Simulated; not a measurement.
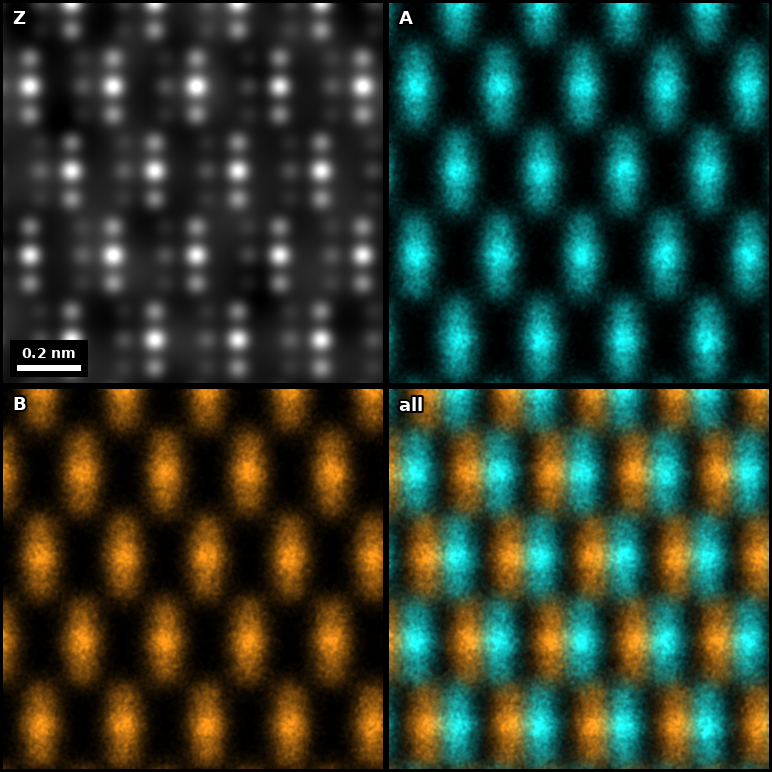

SiC (P6_3mc, No. 186) along [201]. Panel Z: Simulation: incoherent imaging, intensity Z^1.7 per atom, probe width 0.53 Å, thin sample. The probe carries 25 % of its weight in a tail 2.5 times as wide. The speckle of an amorphous layer was added. The other panels are simulated element maps (the number of atoms of one element along the beam, blurred by 0.9 Å, with counting noise; each on its own scale, no channelling); the last overlays them. Model: coordinates from a relaxation with DFT, PBEsol, plane waves, PAW; the starting structure was generated, so it need not be a known form of this composition.

```
CELL_PARAMETERS angstrom
3.07801 0.00000 0.00000
-1.53900 2.66563 0.00000
0.00000 0.00000 10.07636
ATOMIC_POSITIONS crystal
Si 0.00000 0.00000 0.99985
Si 0.33333 0.66667 0.24991
Si 0.00000 0.00000 0.49985
Si 0.66667 0.33333 0.74991
C 0.00000 0.00000 0.18730
C 0.33333 0.66667 0.43795
C 0.00000 0.00000 0.68730
C 0.66667 0.33333 0.93795
```

Which element does each lettered map show?

Answer. A: Si, B: C. The projected cell (2.63 × 2.97 Å, 116°) holds 6 columns: 3 of Si and 3 of C. No column is shared by two of the mapped elements.

Time and hardware: the PBEsol relaxation behind this (8 atoms in its input) needed 8.8 s (wall time) on 4 threads of Intel Xeon Platinum 8375C (Ice Lake), with a peak memory of 0.46 GiB. The command was `dft run input.yaml --threads 4 --pin off --max-ram 7372MiB --backend cpu --events-out ev --progress --plain --runs-dir out`. The host was shared, so the time is rough. The program was a development build.
